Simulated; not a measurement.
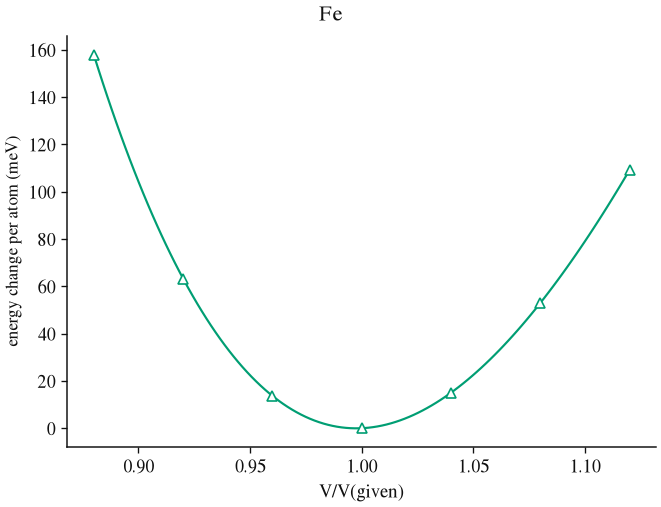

Plotted: energy change per atom against V/V(given) for Fe, space group P6/mmm (No. 191).

The given structure:
```
CELL_PARAMETERS angstrom
3.85890 0.00000 0.00000
-1.92945 3.34190 0.00000
0.00000 0.00000 2.42512
ATOMIC_POSITIONS crystal
Fe 0.00000 0.00000 0.00000
Fe 0.33333 0.66667 0.50000
Fe 0.66667 0.33333 0.50000
```

Method: plane-wave DFT, scalar-relativistic PAW made under PBE with cores redone for the functional, no dispersion; the given relaxed cell is scaled uniformly, energy at zero smearing counts from the unscaled cell, pressure at the given Fermi-Dirac smearing is positive in compression. Level: PBE, no spin polarisation.

```csv
setting,value
wave cutoff,420 eV
smearing width,0.1 eV
k mesh,12×12×17
```

V(given) is 10.42 Å³/atom.

From this curve and the settings, what does the calculation give for the pressure at the same points?

The pressure falls from 46.97 GPa at V/V(given) 0.88 to −23.92 GPa at 1.12, and changes sign near 1.00.

| V/V(given) | pressure (GPa) |
| --- | --- |
| 0.88 | 46.97 |
| 0.92 | 27.68 |
| 0.96 | 12.28 |
| 1.00 | −0.02 |
| 1.04 | −9.85 |
| 1.08 | −17.69 |
| 1.12 | −23.92 |

Note: held non-magnetic: a magnetic state may lie lower.

Time and hardware: 7 timed runs behind this (PBE equation of state; inputs of 3 atoms) took 13 to 16 s of wall time each (median 15 s), on one thread (processor not recorded). The program was a development build.
